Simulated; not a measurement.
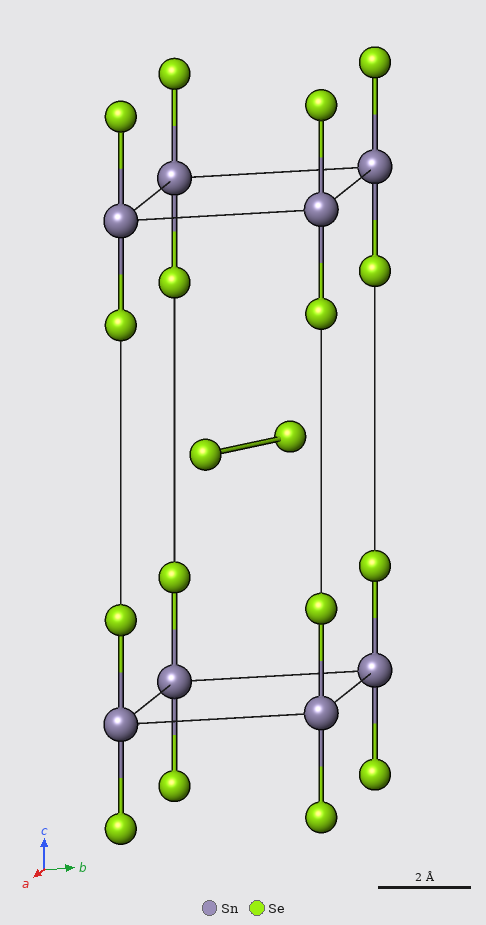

We look at a ball-and-stick model of the crystal slightly off an axis. The conventional unit cell is drawn as a box. Finite groups of bonded atoms are drawn whole. Cell: a = 4.53 Å, b = 4.53 Å, c = 11.25 Å, α = 90.00°, β = 90.00°, γ = 120.00°.

It goes back to a random cell made by a generator, so it need not be a real form of the compound. Earlier steps of the study, as a rule a relaxation of our own, may have changed the cell and positions, so they can lie some per cent off the listed ones. It was run through an electronic-structure code as a DFT input.

Q: Caption:

A: Formula: SnSe$_{4}$. It is primitive hexagonal, space group P6/mmm (No. 191). The cell has 5 atoms, namely 1 Sn, 4 Se. The coordination shell of Sn holds two Se in a linear arrangement at about 2.3 Å. Se takes two kinds of site: 2d with three Se in a trigonal planar arrangement at about 2.6 Å; 2e with one Sn at about 2.3 Å.

Method: DFT PBE, scalar-relativistic, plane waves, PAW; a cutoff energy of 420 eV, k-point mesh 12×12×4, Gaussian smearing of 0.1 eV, no spin polarisation.

Q: What is the band gap, if any?

A: No gap: in this calculation bands cross the Fermi level.

Q: What does a Bader analysis give?

A: Sn +0.79 e; Se -0.40 to +0.01 e.

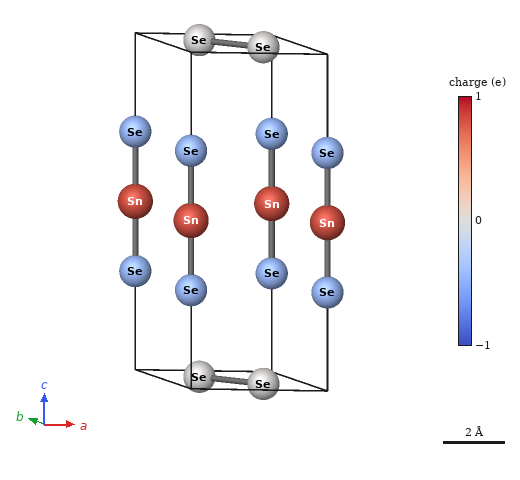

The atoms coloured by those charges. The run's cell of 5 atoms is drawn, so axes and origin can differ from the first picture.

Q: Are forces and stress small enough to call this relaxed?

A: Yes. All forces vanish to within 0.01 eV/Å. The pressure is 0.0 GPa, close to zero.

The PBE single point behind this (5 atoms in its input) took 4.5 min of wall time on one thread of Intel Xeon at 2.5 GHz (Skylake/Cascade Lake), with a peak memory of 1 GiB. Command: `dft run input.yaml --threads 1 --pin off --max-ram 2560MiB --backend cpu --events-out ev --progress --plain --runs-dir out`. The host was shared with other jobs. The program was a development build.
